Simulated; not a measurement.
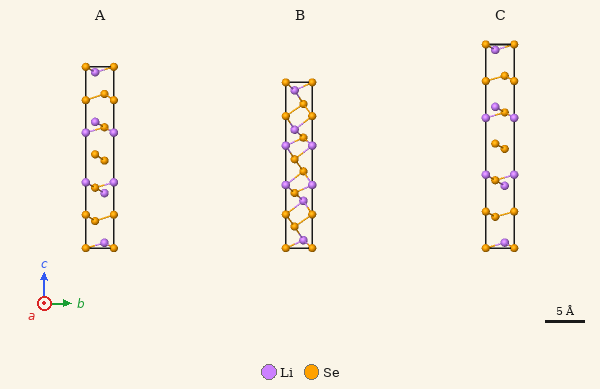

3 geometries from one relaxation of a crystal of Li₂Se₃ (built on the tetradymite_166 type), in shuffled order. A ball-and-stick model of the conventional cell (3 times the calculation's cell), seen along the a axis. Lengths and directions refer to the drawn axes.

Case: tetradymite type (R-3m, No. 166).

Theory: DFT PBE, scalar-relativistic, plane waves, PAW. (plane-wave cutoff 420 eV; k-point mesh 12 × 12 × 12; occupations gaussian; smearing width 0.1 eV; no spin polarisation; cell and atoms relaxed; force threshold 0.01 eV/Å; at most 80 steps)

Order the frames from highest to lowest energy.

B, A, C. They are steps 0, 7, 17, at +129 meV per atom, +13.4 meV per atom relative to the last. The energy falls by 129 meV per atom in 15 accepted moves (17 points after the start). Largest force component: 0.14 eV/Å at the start, 0.00058 eV/Å at the end. Pressure: 0.05 GPa at the start and 0.00 GPa at the end. At 2 points the geometry stayed and the basis and grid were re-selected for the new cell (energy shift of 1.5 meV per atom at most each time). The largest moves relative to the cell, 0.62 Å, are those of Se atoms. Largest moves by element: Se 0.62 Å, Li 0.55 Å. Cell: a = b 3.969 → 4.266 Å (+7.5 %), c 21.543 → 26.480 Å (+22.9 %). Volume +42.0 %. Some distances before and after: Li–Se 2.895 → 4.158 Å, Se–Se 2.777 → 2.557 Å, Li–Se 2.515 → 2.566 Å. Near contacts open: Li–Se (2.90 → 4.16 Å). Among the angles between lasting bonds that change: Se–Se–Se 91.2° → 113.0°, Li–Se–Li 75.8° → 67.5°, Se–Li–Se 104.2° → 112.5°. The space group stays R-3m (No. 166). The run took 9.8 min on 1 thread of Arm Neoverse V2, with other jobs on the host, peak memory 0.8 GiB.
